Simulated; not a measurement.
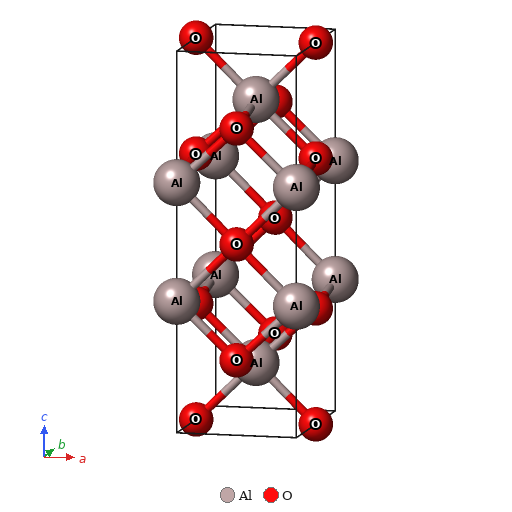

System: Al₂O₃, space group Immm (No. 71) (cell built by us, not taken from a database). The picture shows the conventional cell.

The given structure:
```cif
data_structure
_symmetry_space_group_name_H-M 'P 1'
_symmetry_Int_Tables_number 1
_cell_length_a 4.9827
_cell_length_b 4.9827
_cell_length_c 4.9827
_cell_angle_alpha 147.375
_cell_angle_beta 135.956
_cell_angle_gamma 55.874
_cell_volume 46.04
loop_
_atom_site_label
_atom_site_type_symbol
_atom_site_fract_x
_atom_site_fract_y
_atom_site_fract_z
_atom_site_occupancy
Al1 Al 0.65547 0.65547 0.00000 1
Al2 Al 0.34453 0.34453 0.00000 1
O1 O 0.50000 0.00000 0.50000 1
O2 O 0.19638 0.69638 0.50000 1
O3 O 0.80362 0.30362 0.50000 1
```

Method: infrared-active and silent optical phonons at the zone centre of an insulator with atoms at rest in the given cell, intensity summed over the level, zero macroscopic field, imaginary frequencies are negative; PAW. Level: PBE, no spin polarisation.

- wave cutoff: 420 eV
- k mesh: 10×10×10
- occupations: fixed
- pressure: 0 GPa

What does the calculation give for the infrared spectrum of the zone-centre phonons?

The strongest infrared line is at 465.7 cm⁻¹, followed by 537.6 (92 % of it), 444.4 (82 % of it) and 359.9 (30 % of it).

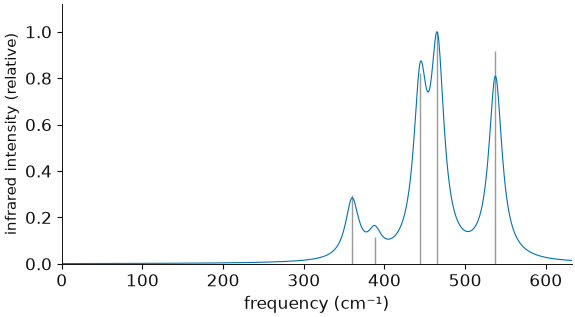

Lines are broadened by Lorentzians of 20 cm⁻¹ full width; the spectrum is scaled to its strongest line. These are zero-field (TO) frequencies; inactive modes don't show.

Time and hardware: the PBE phonon run behind this took 9.4 min (wall time) on one thread of Arm Neoverse V2, with a peak memory of 1.6 GiB. Command: `dft run input.yaml --threads 1 --pin off --max-ram 3072MiB --backend cpu --events-out ev --progress --plain --runs-dir out`. The host was shared with other jobs. The program was a development build.
